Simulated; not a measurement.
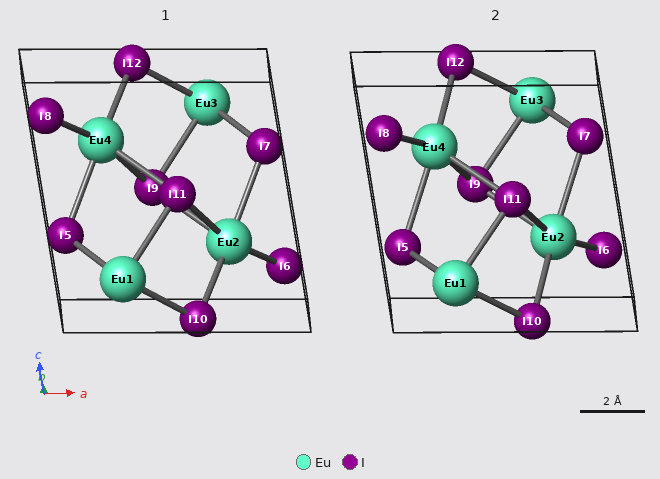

Two geometries of a crystal of EuI2 (a generated structure, set up in P2_1/c), drawn at one scale. One is the start of a relaxation, the other its converged end. Style: ball-and-stick. Shown: the cell of the calculation, from a free direction.

The calculation used DFT r2SCAN, scalar-relativistic, plane waves, PAW. Set-up: plane-wave cutoff 500 eV; k-point mesh 4 × 4 × 4; occupations gaussian; smearing width 0.02 eV; collinear spin; cell and atoms relaxed; force threshold 0.005 eV/Å; at most 80 steps.

Question: Which geometry has the lower energy?

Answer: Structure 2 is the relaxed one. After 6 accepted moves (7 points after the start) the energy has fallen by 34.6 meV per atom. Largest force component: 0.44 eV/Å at the start, 0.0036 eV/Å at the end. The pressure goes from 1.71 to 0.01 GPa. At 1 point the geometry stayed and the basis and grid were re-selected for the new cell (energy shift of 0.2 meV per atom at most each time). The largest moves relative to the cell, 0.63 Å, are those of I5, I6, I7 and I8. I8 goes along [1 −2 −2]. Largest moves by element: I 0.63 Å, Eu 0.20 Å. The drawn cell changes as follows: a 7.843 → 7.733 Å (−1.4 %), b 7.936 → 8.234 Å (+3.8 %), c 8.097 → 7.966 Å (−1.6 %), β 99.2° → 98.8°; the volume changes by +0.8 %. Among the contacts that change: Eu1–I5 3.124 → 3.269 Å, Eu1–I9 3.278 → 3.408 Å, Eu1–I6 3.141 → 3.261 Å, Eu1–I8 3.284 → 3.347 Å. Among the angles between lasting bonds that change: Eu1–I12–Eu3 103.7° → 94.1°, Eu1–I12–Eu4 132.4° → 141.8°, Eu1–I8–Eu4 110.0° → 101.8°. The space group stays P2_1/c (No. 14).

Limits of the set-up: 4f states are treated without a Hubbard U.

Time and hardware: the r2SCAN cell relaxation behind this (12 atoms in its input) took 13 min (wall time) on 8 threads of Intel Xeon Platinum 8259CL (Skylake/Cascade Lake), with a peak memory of 6.7 GiB. Command: `dft run input.yaml --threads 8 --pin off --max-ram 14336MiB --backend cpu --events-out ev --progress --plain --runs-dir out`. The host was shared with other jobs. The program was a development build.
